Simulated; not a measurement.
# Ga2AsP: single-point calculation (part 2 of 2)

Ga2AsP (R3m, 4 atoms in the cell); DFT, HSE06, plane waves, PAW, no spin polarisation; cutoff 420 eV, 4×4×4 k-mesh, fixed occupations. The structure was built on a prototype by a generator; it need not be a known phase. The geometry comes from this level: r2SCAN.

Geometry of the input (Å; fractional positions):
```
1.9649  1.1345  6.4200
-1.9649  1.1345  6.4200
0.0000  -2.2689  6.4200
P  -0.0001  -0.0001  -0.0001
As 0.5001  0.5001  0.5001
Ga 0.6274  0.6274  0.6274
Ga 0.1225  0.1225  0.1225
```

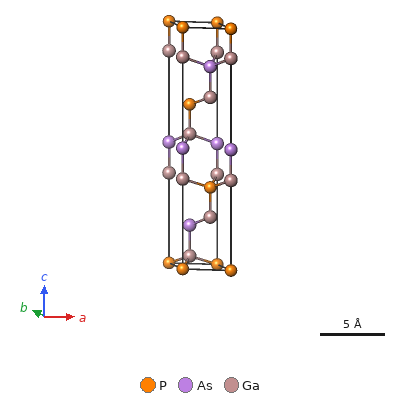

The input geometry (ball-and-stick view of the cell 3 times as large as that of the calculation, set on its symmetry axes, seen slightly off an axis).

```
hybrid outer 2: dexx = +2.321e-6 eV, tail = 5.01e-8 eV, Δε = 2.91e-3 eV (about 9.01e-5 eV left of the loop's levels), ΔF = 4.08e-3 eV/Å (tail 9.10e-4)
NSCF: frozen V_eff on 8 k-points
hybrid SCF converged: 2 outer / 14 inner (+4 warm-up), last move |dexx| = 2.32e-6 eV, tail = 5.01e-8 eV
Stability not checked: this state was not tested for a lower state beside it, because the functional holds exact exchange (a hybrid, or Hartree-Fock), whose exchange loop this test does not read (fock_operator; see scf.lower_state_search)
Free energy (F): -13182.035539 eV
Frozen-core exchange: fock
Harris-Foulkes:  -13182.035539 eV  (|F-HF|=3.60e-10)
Internal energy: -13182.035539 eV  (E = F + TS)
E sigma→0 (E₀):  -13182.035539 eV
Fermi energy:    7.304627 eV
--- Per-component energies (eV) ---
  E_band       = -485.822139
  E_kinetic    = 403.135100
  E_local      = -6396.955917  (includes V_loc(G=0)·N_el)
  E_nonlocal   = 215.420456
  E_hartree    = 3137.584490
  E_xc         = -224.915443
  E_vxc        = -205.704917  (∫ρ·V_xc dr)
  E_exx        = -165.659398  (= α·E_x^exact, valence–valence)
  E_paw        = -6276.596045  (= ΣΔE_a)
  E_vpaw       = -445.567856  (= ΣTr[D̂ρ^β])
  E_aug_tail   = -0.000234  (compensation charges beyond the density's cutoff)
  E_ewald      = -3873.437144
  E_core_change = -0.611404  (= ΣΔE_core)
  E_smearing   = -0.000000  (= −TS)
  E_closure    = 0.000000  (closes the sum)
  Σ components = -13182.035539   (vs F -13182.035539, Δ=0.00e0)
--- Forces (eV/Å), atoms counted from 1 ---
  atom   1  P      0.00000000     0.00000000    -0.00314943
  atom   2  As    -0.00000000    -0.00000000     0.01655780
  atom   3  Ga     0.00000000     0.00000000    -0.00509190
  atom   4  Ga     0.00000000     0.00000000    -0.00825163
  max |Σ_I F_I| component: 6.49e-5 eV/Å
--- Stress (GPa, compression-positive) ---
        1.142042       0.000000      -0.000000
        0.000000       1.142042       0.000000
       -0.000000       0.000000       0.152240
  P = ⅓ Tr σ = 0.8121 GPa (8.121 kbar)
--- Band table (eV; the first three rows and the last of 13) ---
  k-point 0: bands = ["-31.0613", "-31.0532", "-31.0532", "-31.0393", "-31.0393", "-10.1769", "-10.1306", "-10.1306", "-10.0579", "-10.0579", "-10.0080", "-9.9691", "-9.9691", "-9.8923", "-9.8923", "-6.6203", "-4.5447", "0.0095", "5.8976", "5.8976", "7.2164", "7.3046", "7.3046", "9.1981", "9.4473", "11.8213", "11.8213", "11.9077"]
  k-point 1: bands = ["-31.0609", "-31.0534", "-31.0530", "-31.0392", "-31.0386", "-10.1796", "-10.1397", "-10.1174", "-10.0636", "-10.0532", "-10.0132", "-9.9703", "-9.9566", "-9.8996", "-9.8908", "-5.8870", "-4.0895", "0.3523", "3.2004", "3.6604", "5.2331", "6.0414", "6.1024", "10.4451", "10.9024", "11.7429", "13.4999", "13.6183"]
  k-point 2: bands = ["-31.0605", "-31.0536", "-31.0529", "-31.0392", "-31.0379", "-10.1920", "-10.1406", "-10.1068", "-10.0687", "-10.0460", "-10.0267", "-9.9619", "-9.9465", "-9.9061", "-9.8866", "-4.3066", "-4.1192", "0.4358", "0.6029", "3.6633", "3.8326", "4.7631", "5.2625", "10.0724", "10.5185", "12.9474", "13.0013", "14.5228"]
  k-point 12: bands = ["-31.0613", "-31.0532", "-31.0532", "-31.0392", "-31.0392", "-10.1733", "-10.1294", "-10.1294", "-10.0565", "-10.0565", "-10.0129", "-9.9713", "-9.9713", "-9.8927", "-9.8927", "-5.9325", "-5.7211", "2.7970", "3.0954", "6.1610", "6.1610", "6.8267", "6.8267", "9.6264", "10.1167", "12.5463", "12.5463", "13.0208"]
```

File bands.tsv:
```
# k_distance	band_0	band_1	band_2	band_3	band_4	band_5	band_6	band_7	band_8	band_9	band_10	band_11	band_12	band_13	band_14	band_15	band_16	band_17	band_18	band_19	band_20	band_21	band_22	band_23	band_24	band_25	band_26	band_27
# fermi_ev = 7.304627
# lock_threshold_ev = 1e-6
# [0, 0, 0] at k_distance = 0.000000
# [-0.5, -0.5, -0.5] at k_distance = 0.489348
# [-0.5, -0.1874835204, -0.8125164796] at k_distance = 1.488672
# [-0.1874835204, 0.1874835204, -0.5] at k_distance = 1.834678
# [0, 0, -0.5] at k_distance = 2.434188
# [0, 0.3437417602, -0.3437417602] at k_distance = 3.008194
# [-0.3437417602, 0, -0.6562582398] at k_distance = 3.339480
# [-0.5, 0, -0.5] at k_distance = 3.839143
# levels_relative_to = fermi_ev
# free_energy_ev = -13182.035539
# largest_residual_norms_ev = 2.646e-4 3.314e-4 3.316e-4 2.409e-4 2.411e-4 8.349e-4 9.488e-4 9.500e-4 1.204e-3 1.205e-3 9.000e-4 1.004e-3 1.004e-3 1.364e-3 1.365e-3 3.958e-4 2.715e-4 4.850e-4 4.335e-4 5.404e-4 7.975e-4 5.066e-4 5.749e-4 6.860e-4 7.262e-4 1.184e-3 1.105e-3 1.513e-3
0.000000	-38.365947	-38.357790	-38.357790	-38.343877	-38.343877	-17.481565	-17.435207	-17.435207	-17.362509	-17.362509	-17.312607	-17.273726	-17.273726	-17.196888	-17.196888	-13.924906	-11.849376	-7.295101	-1.406989	-1.406989	-0.088240	0.000000	0.000000	1.893436	2.142638	4.516647	4.516647	4.603116
0.489348	-38.365953	-38.357797	-38.357797	-38.343875	-38.343875	-17.477910	-17.434066	-17.434066	-17.361118	-17.361118	-17.317526	-17.275932	-17.275932	-17.197334	-17.197334	-13.237137	-13.025725	-4.507584	-4.209263	-1.143594	-1.143594	-0.477928	-0.477928	2.321727	2.812059	5.241676	5.241676	5.716172
1.488672	-38.365019	-38.358012	-38.357727	-38.343226	-38.342972	-17.490995	-17.452118	-17.415342	-17.366083	-17.360351	-17.321382	-17.265011	-17.253798	-17.202912	-17.199679	-11.304550	-11.113120	-7.153363	-6.966818	-4.285754	-4.010668	-2.495027	-2.261623	3.193731	3.362991	6.101870	6.489878	7.253571
1.834678	-38.365019	-38.358012	-38.357727	-38.343226	-38.342972	-17.490995	-17.452118	-17.415342	-17.366083	-17.360351	-17.321382	-17.265011	-17.253798	-17.202912	-17.199679	-11.304550	-11.113120	-7.153363	-6.966818	-4.285754	-4.010668	-2.495027	-2.261623	3.193731	3.362991	6.101870	6.489878	7.253571
2.434188	-38.365150	-38.358201	-38.357523	-38.343845	-38.342490	-17.496661	-17.445217	-17.411446	-17.373354	-17.350591	-17.331314	-17.266505	-17.251175	-17.210715	-17.191260	-11.611258	-11.423819	-6.868788	-6.701728	-3.641285	-3.472050	-2.541494	-2.042141	2.767811	3.213871	5.642757	5.696625	7.218201
3.008194	-38.365014	-38.358004	-38.357732	-38.343176	-38.343009	-17.490811	-17.451893	-17.415494	-17.365591	-17.360706	-17.321577	-17.265090	-17.253762	-17.202184	-17.200495	-11.309749	-11.080598	-7.144230	-6.954131	-4.456396	-3.912194	-2.621879	-2.238066	2.922524	4.425035	5.078759	6.444756	7.437138
3.339480	-38.365014	-38.358004	-38.357732	-38.343176	-38.343009	-17.490811	-17.451893	-17.415494	-17.365591	-17.360706	-17.321577	-17.265090	-17.253762	-17.202184	-17.200495	-11.309749	-11.080598	-7.144230	-6.954131	-4.456396	-3.912194	-2.621879	-2.238066	2.922524	4.425035	5.078759	6.444756	7.437138
3.839143	-38.365148	-38.358197	-38.357520	-38.343847	-38.342495	-17.500732	-17.448648	-17.413168	-17.375809	-17.351251	-17.325149	-17.264289	-17.248946	-17.209076	-17.190788	-11.866369	-10.949943	-7.462558	-7.256399	-3.039918	-2.998946	-1.287861	-1.269408	1.983176	2.091619	2.408617	5.431956	5.476281
```

File v_z.tsv:
```
# z_ang	v_es[eV]	v_tot[eV]
# format = dft-planar-average/11
# xc	hse06
# density_cutoff_ev	1680
# datasets	P=:simpson_from_first_knot:soft:fock:shift=0	As=:simpson_from_first_knot:soft:fock:shift=0	Ga=:simpson_from_first_knot:soft:fock:shift=0
# lattice	1.964926070	1.134450596	6.419961342
# lattice	-1.964926070	1.134450596	6.419961342
# lattice	0.000000000	-2.268901191	6.419961341
# sites	4
# site	15	0.000000000	0.000000000	-0.000972905
# site	33	0.000000000	-0.000000000	9.632324887
# site	31	0.000000000	-0.000000000	12.083443563
# site	31	0.000000000	-0.000000000	2.360059485
0.000000	2.627059e0	-5.193739e0
0.252189	2.599460e0	-5.276418e0
0.504378	2.889880e0	-5.001807e0
0.756566	3.460754e0	-4.419707e0
1.008755	4.211444e0	-3.650145e0
1.260944	4.962198e0	-2.872668e0
1.513133	5.485539e0	-2.306823e0
1.765322	5.708722e0	-2.027381e0
2.017511	5.800921e0	-1.874814e0
2.269699	5.943956e0	-1.696692e0
2.521888	6.110544e0	-1.536593e0
2.774077	6.194287e0	-1.493664e0
3.026266	6.156680e0	-1.608470e0
3.278455	6.025404e0	-1.840261e0
3.530643	5.813952e0	-2.141027e0
3.782832	5.538136e0	-2.473215e0
4.035021	5.258650e0	-2.769285e0
4.287210	5.061682e0	-2.943456e0
4.539399	5.032799e0	-2.921994e0
4.791588	5.208881e0	-2.683959e0
5.043776	5.506115e0	-2.314983e0
5.295965	5.683047e0	-2.053412e0
5.548154	5.531337e0	-2.122948e0
5.800343	5.033192e0	-2.569093e0
6.052532	4.326803e0	-3.271683e0
6.304720	3.580539e0	-4.066264e0
6.556909	2.968683e0	-4.764812e0
```

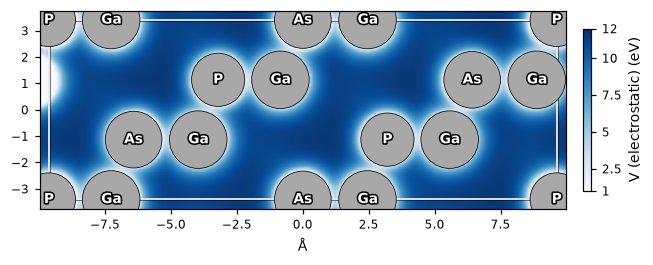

Electrostatic potential energy of an electron on the (110) plane of the conventional cell. Grey discs, where drawn, cover atomic cores. The section cuts through P, As and Ga sites. Outside the cores the potential energy rises away from the atoms and is highest about 2.4 Å from the nearest atoms; outside the discs it spans about 11 eV, and its zero is arbitrary. Core electrons are frozen (PAW), so the fields are smoothed inside the atomic spheres.

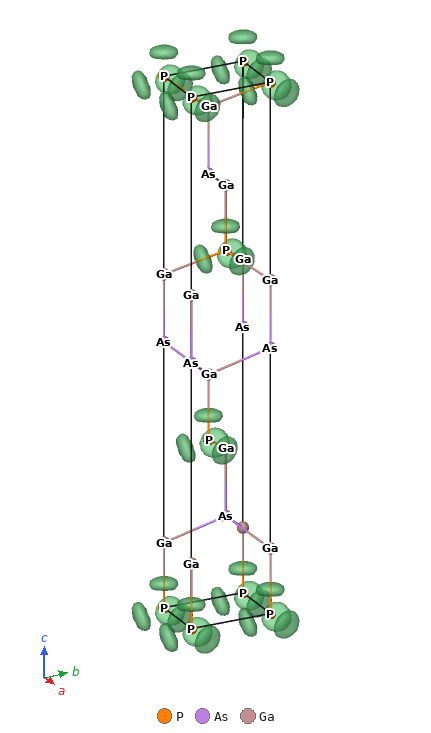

Isosurface of the electron localisation function at 0.85 (green), seen slightly off an axis. Core shells and regions of very low density are left out. Sticks mark near contacts. The outline is the cell set on symmetry axes. Values along the shortest contacts: Ga–P (2.36 Å): the ELF peaks at about 0.90 between the atoms, which marks a shared electron pair. Ga–As (2.42 Å): the ELF peaks at about 0.80 between the atoms, which marks a covalent bond.

Run time: the HSE06 single point behind this (4 atoms in its input) took 2.3 min of wall time on 4 threads of Arm Neoverse N1. Command: `dft run input.yaml --threads 4 --pin off --max-ram 3686MiB --backend cpu --events-out ev --progress --plain --runs-dir out`. The host was shared, so the time is rough. The program was a development build.
